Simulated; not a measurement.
Cl$_{31}$TeLi$_{32}$: several calculations on one system

### Relaxation

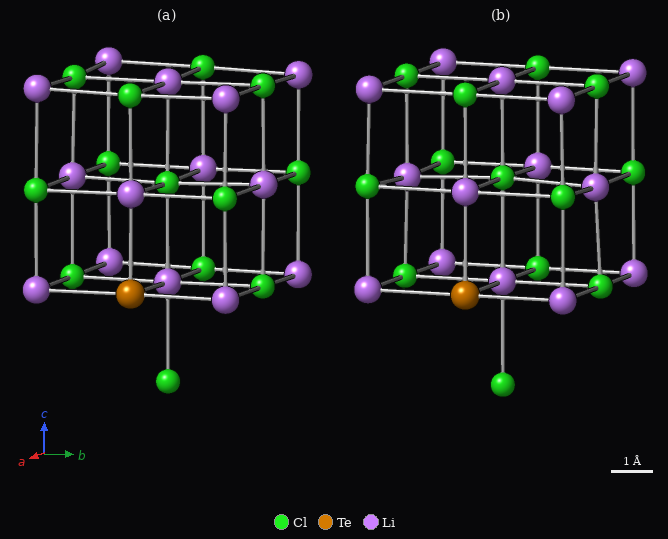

The structure of a defect cell of composition Cl$_{31}$TeLi$_{32}$ (cell charge −1) before (left) and after (right) a relaxation, at one scale.

A ball-and-stick model of the atoms within 5.0 Å of the atom that moves most (axes of the cell of the calculation (origin shifted)), seen slightly off an axis.

Computed with DFT, PBEsol, PAW, plane waves. (plane-wave cutoff 420 eV; k-point mesh 1 × 1 × 1; mesh shifted by (0.25, 0.25, 0.25); no spin polarisation; atoms relaxed in a fixed cell; force threshold 0.03 eV/Å; at most 80 steps)

Question: Summarise the run.

Answer: A Cl atom moves most: 0.17 Å along [−2 0 3]. By element the largest moves are Cl 0.17 Å, Li 0.09 Å, Te 0.04 Å. The cell doesn't change. Near-neighbour distances that change, for instance: Cl–Li 2.581 → 2.450 Å, Cl–Li 2.479 → 2.605 Å, Cl–Li 2.502 → 2.616 Å, Cl–Li 2.553 → 2.452 Å. Bond angles that change, for instance: Li–Cl–Li 92.2° → 87.7°, Li–Cl–Li 88.5° → 92.2°, Li–Cl–Li 90.9° → 87.8°. Over 3 geometry steps the energy falls by 0.503 eV per cell of the calculation. Largest force component: 0.49 eV/Å at the start, 0.013 eV/Å at the end. The run took 2.9 s on 1 × NVIDIA GB200 with 8 threads of Arm Neoverse-V2, peak memory 1.8 GiB.

Limits of the set-up: the cell is charged, on a uniform background, and energies carry no finite-size correction.

### Relaxation

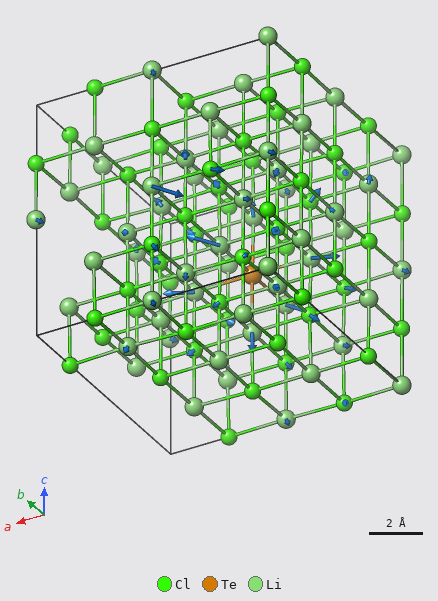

This is a relaxation of a defect cell of composition Cl₃₁TeLi₃₂. The starting structure is drawn; blue arrows show the displacements, 5 times their true length.

The picture is a ball-and-stick view of the cell of the calculation (origin shifted), seen from a free direction.

All numbers below come from DFT, PBEsol, PAW, plane waves. (plane-wave cutoff 420 eV; k-point mesh 1 × 1 × 1; mesh shifted by (0.25, 0.25, 0.25); collinear spin; atoms relaxed in a fixed cell; force threshold 0.03 eV/Å; at most 80 steps)

Question: What happened in the run?

Answer: Over 6 geometry steps the energy falls by 0.616 eV per cell of the calculation. Largest force component: 0.86 eV/Å at the start, 0.0081 eV/Å at the end. A Li atom moves most: 0.28 Å roughly along [1 1 0]. Largest moves by element: Li 0.28 Å, Cl 0.14 Å, Te 0.03 Å. The cell doesn't change. Some distances before and after: Li–Te 2.513 → 2.728 Å, Cl–Li 2.561 → 2.347 Å, Cl–Li 2.527 → 2.350 Å, Cl–Li 2.555 → 2.384 Å. Bond angles that change, for instance: Li–Cl–Li 90.2° → 101.1°, Cl–Li–Te 91.7° → 81.1°, Cl–Li–Te 89.8° → 81.1°.

### Defect

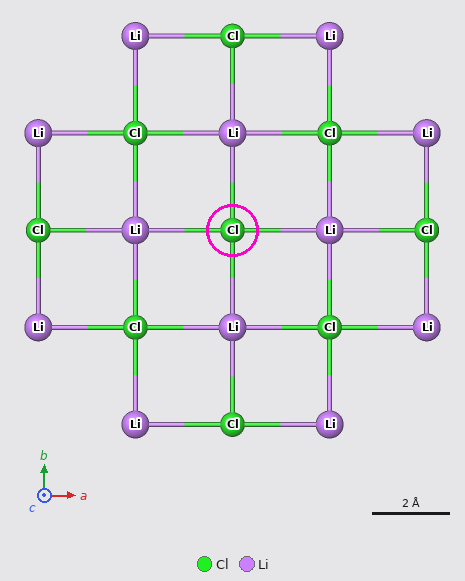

Perfect LiCl. A ball-and-stick model of the atoms within 6.0 Å of one point, in a slice 5.0 Å thick across the line of sight, seen along the c axis.

These are results of an electronic-structure code, DFT, PBEsol, PAW, plane waves, not measurements. (plane-wave cutoff 420 eV; k-point mesh 1 × 1 × 1; mesh shifted by (0.25, 0.25, 0.25); no spin polarisation) Fermi-Dirac smearing of 0.01 eV. A uniform background neutralises the charged cell. The axes drawn are those of the host's conventional cell.

A chlorine atom is replaced by tellurium at the ringed place, in charge state −1. The supercell has 64 sites, and the atoms are relaxed at the host's cell.

How do the neighbours respond?

Answer. In the host the Cl atom has 6 Li at 2.53 Å; the Te atom ends with 6 Li at 2.61 Å. Of the host's atoms, a chlorine atom moves furthest from its site, by 0.12 Å.

The relaxed defect, seen from the same direction:

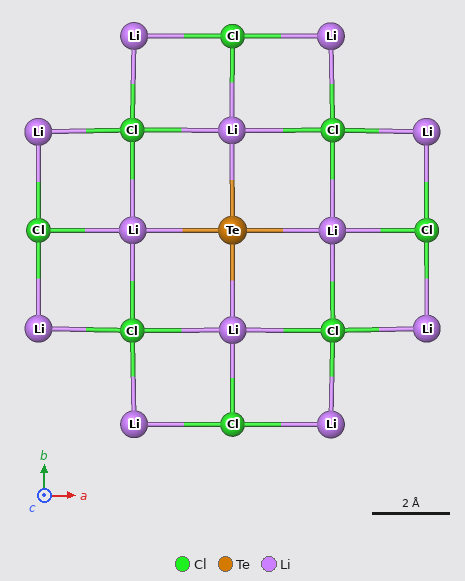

Limits of the set-up: the cell is charged, on a uniform background, and energies carry no finite-size correction.

### Defect

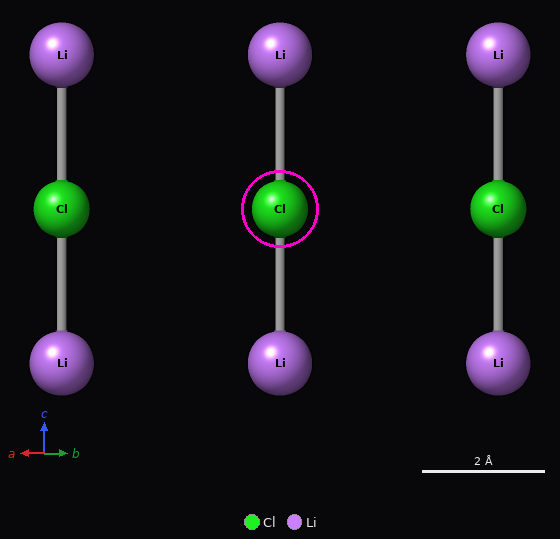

Perfect LiCl. Style: ball-and-stick. Shown: the atoms within 4.6 Å of one point, in a slice 3.4 Å thick across the line of sight, along [110].

All numbers below come from an electronic-structure code, DFT, PBEsol, PAW, plane waves. (plane-wave cutoff 420 eV; k-point mesh 1 × 1 × 1; mesh shifted by (0.25, 0.25, 0.25); collinear spin) Fermi-Dirac smearing of 0.01 eV. The axes drawn are those of the host's conventional cell.

A chlorine atom is replaced by tellurium at the ringed place, in charge state 0. The supercell has 64 sites, and the atoms are relaxed at the host's cell.

### Predict the relaxed surroundings of the defect.

In the host the Cl atom has 6 Li at 2.53 Å; the Te atom ends with 6 Li at 2.68 to 2.73 Å. Of the host's atoms, a lithium atom moves furthest from its site, by 0.25 Å. The cell's net moment is 1.00 μB.

The relaxed defect, seen from the same direction:

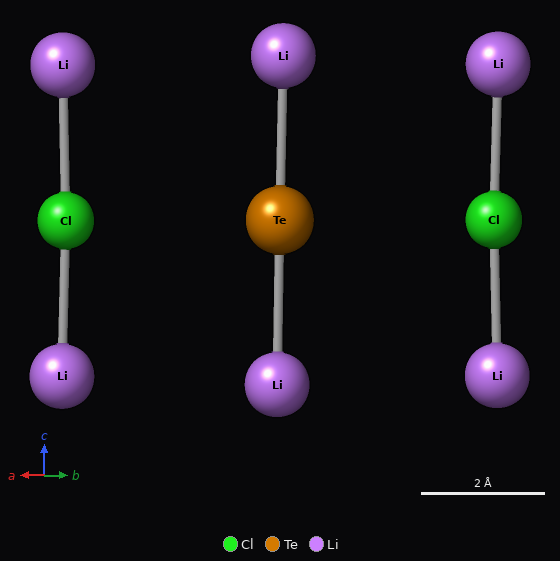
